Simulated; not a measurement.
BaAg₂Te₂ (space group I4/mmm, No. 139): coordinates from a relaxation (final pressure about 3.9 GPa) with DFT, PAW plane waves, pbe; the starting structure was generated, so it need not be a known form of this composition.

```xyz
10
Lattice="4.3829 0.0000 0.0000 0.0000 4.3829 0.0000 0.0000 0.0000 14.3046" Properties=species:S:1:pos:R:3 pbc="T T T"
Ba    0.0000    0.0000    0.0000
Te    2.1914    2.1914   12.5580
Te    0.0000    0.0000    8.8989
Ag    2.1914    0.0000   10.7285
Ag    0.0000    2.1914   10.7285
Ba    2.1914    2.1914    7.1523
Te    0.0000    0.0000    5.4057
Te    2.1914    2.1914    1.7466
Ag    0.0000    2.1914    3.5762
Ag    2.1914    0.0000    3.5762
```

Bonds are taken as Ag–Te below 3.2 Å; Ba is left out of the net, as the electropositive filling of the structure. The graph is simplified in the usual way: terminal and isolated atoms are pruned, two-connected atoms become edges.

Derive the underlying net.

The result is a uninodal 4-connected, two-periodic (layers) net: Te and Ag are 4-connected nodes. It is the sql net, known from the square lattice. The layers lie parallel to (001).

| node | links | point symbol | coordination sequence |
| --- | --- | --- | --- |
| Te and Ag | 4 | 4⁴·6² | 4 8 12 16 20 |

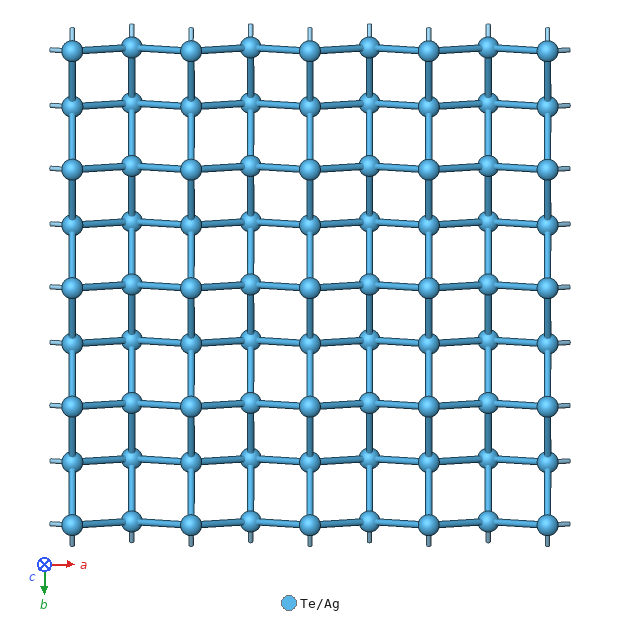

Nodes are coloured by topological kind. One layer is drawn. Short stubs are edges that leave the cut-out.

Run time: the run behind this (5 atoms in its input) took 42 s on 2 threads of Arm Neoverse V1, with a peak memory of 0.54 GiB. Command: `dft run input.yaml --threads 2 --pin off --max-ram 3584MiB --backend cpu --events-out ev --progress --plain --runs-dir out`. The host was shared, and the program was a development build.
